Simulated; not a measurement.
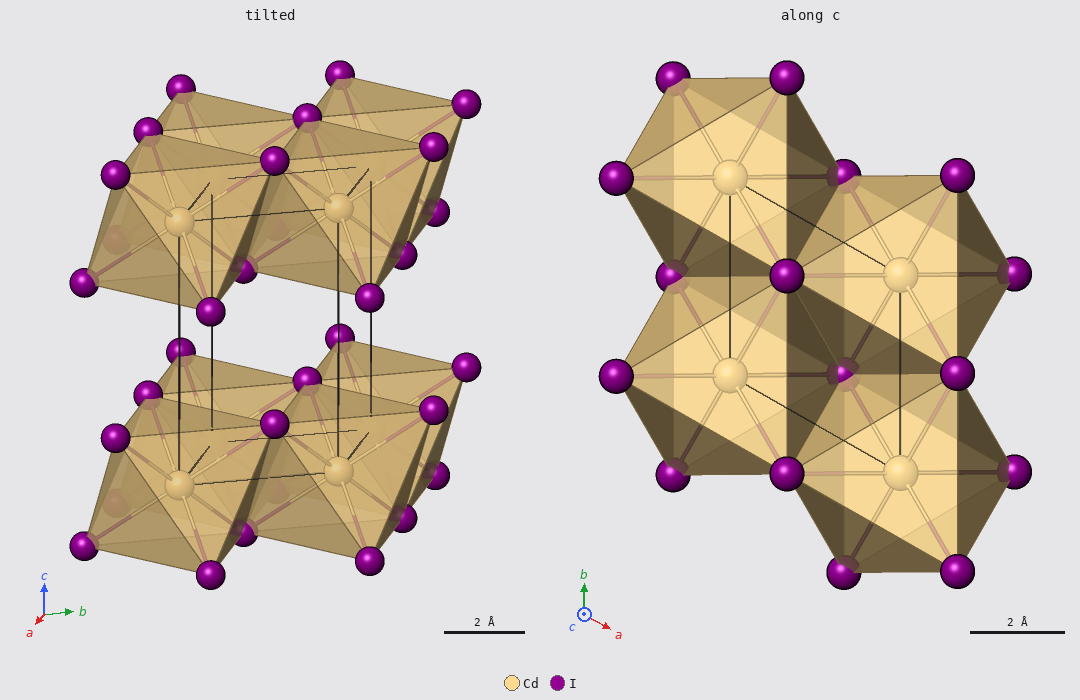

Shown here is a polyhedral view of the crystal, taken slightly off an axis and along the c axis. The lines enclose the unit cell; boundary atoms appear with their images. Some atoms of the next cells are drawn as well.

CdI$_{2}$, a = 4.206 Å, b = 4.237 Å, c = 6.895 Å, α = 90.00°, β = 90.00°, γ = 119.76°. Strictly the space group is C2/m (No. 12, within 0.01 Å). It is a distorted form of a primitive hexagonal structure, space group P-3m1 (No. 164) within 0.25 Å: cadmium iodide (CdI₂, 1T) type. It goes back to a structure type filled with these elements by a generator (whether the compound takes this form wasn't checked). The cell was then strained or its atoms displaced on purpose. The program was used for an electronic-structure calculation on it.

This one geometry was computed with an electronic-structure code (DFT, plane waves, PAW) at three levels of theory: HSE06, PBE and r2SCAN.

Q: How does the band gap change with the level of theory?

A: PBE: a gap of 2.30 eV, indirect; r2SCAN: a gap of 2.75 eV, indirect; HSE06: a gap of 3.26 eV, indirect.

Q: Collect the results in a table.

A:
| level | cutoff (eV) | k-mesh of the run's cell | gap (eV) | pressure (GPa) |
| --- | --- | --- | --- | --- |
| HSE06 | 420 | 6×6×4 | 3.26 | 1.0 |
| PBE | 420 | 12×12×4 | 2.30 | 1.8 |
| r2SCAN | 500 | 12×12×4 | 2.75 | 1.1 |

Gaps are taken on the k-mesh, the band path or extra points of each run.

Wall-clock times with 3 atoms in the input: PBE single point, 9.5 s; r2SCAN single point, 24 s; HSE06 single point, 2.7 min. They ran on 4 threads (processor not recorded). This isn't a like-for-like benchmark. The program was a development build.
